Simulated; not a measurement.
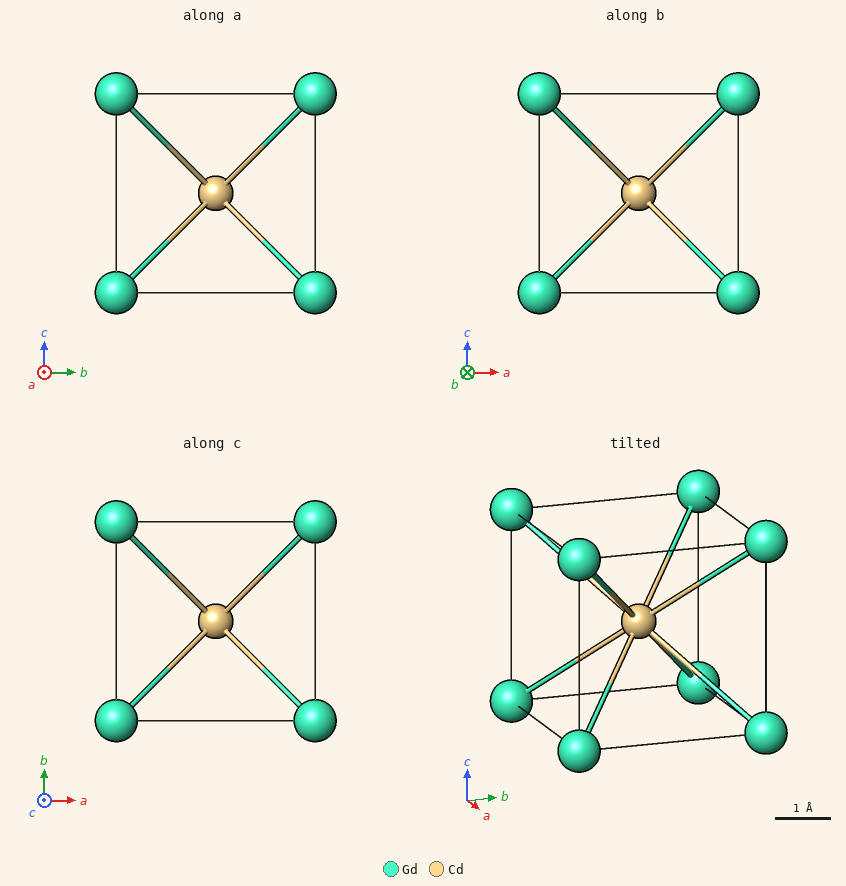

Ball-and-stick drawing of the structure, looking along the a axis, along the b axis, along the c axis and slightly off an axis. The wireframe shows the conventional unit cell.

Lattice parameters: a = 3.6808 Å, b = 3.6808 Å, c = 3.6808 Å, α = 90.000°, β = 90.000°, γ = 90.000°.

**Turn the picture into a CIF in P1 with every atom of the cell.**

```cif
data_structure
_symmetry_space_group_name_H-M 'P 1'
_symmetry_Int_Tables_number 1
_cell_length_a 3.6808
_cell_length_b 3.6808
_cell_length_c 3.6808
_cell_angle_alpha 90.000
_cell_angle_beta 90.000
_cell_angle_gamma 90.000
_cell_volume 49.87
loop_
_atom_site_label
_atom_site_type_symbol
_atom_site_fract_x
_atom_site_fract_y
_atom_site_fract_z
_atom_site_occupancy
Gd1 Gd 0.0000 0.0000 0.0000 1
Cd1 Cd 0.5000 0.5000 0.5000 1
```

The structure comes from a structure type filled with these elements by a generator (whether the compound takes this form wasn't checked). The cell was then set to another volume. A calculation with the program used it as input.

Cost: the LDA+U single point behind this (2 atoms in its input) took 3.7 s (wall time) on 4 threads of Intel Xeon Platinum 8488C (Sapphire Rapids), with a peak memory of 0.47 GiB. The host was shared, and the program was a development build.
